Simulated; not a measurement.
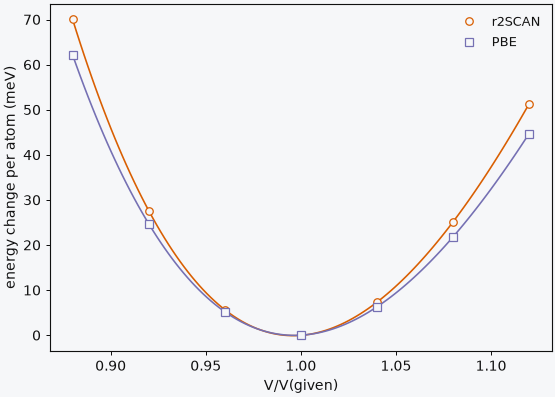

Caption: Energy change per atom against V/V(given), with one curve for each functional, for Al (space group Im-3m).

Settings that differ: r2SCAN: wave cutoff 500 eV, k mesh 16×16×16; PBE: wave cutoff 420 eV, k mesh 15×15×15; V(given) differs: r2SCAN 16.24 Å³/atom, PBE 16.97 Å³/atom.

The fitted equilibrium volumes, smallest first, are r2SCAN 16.18, PBE 16.91 Å³/atom. The fitted bulk moduli, smallest first, are PBE 68.5, r2SCAN 81.5 GPa.

Computed with an electronic-structure code: plane-wave DFT, scalar-relativistic PAW made under PBE with cores redone for the functional, no dispersion; the given relaxed cell is scaled uniformly, energy at zero smearing counts from the unscaled cell, pressure at the given Fermi-Dirac smearing is positive in compression. All runs: no spin polarisation.

smearing width 0.1 eV.

Cost: 14 timed runs behind this took 1 to 4.4 s of wall time each (median 1.8 s), on one thread of Intel Xeon Platinum 8259CL (Skylake/Cascade Lake). The hosts were shared with other jobs. The program was a development build.
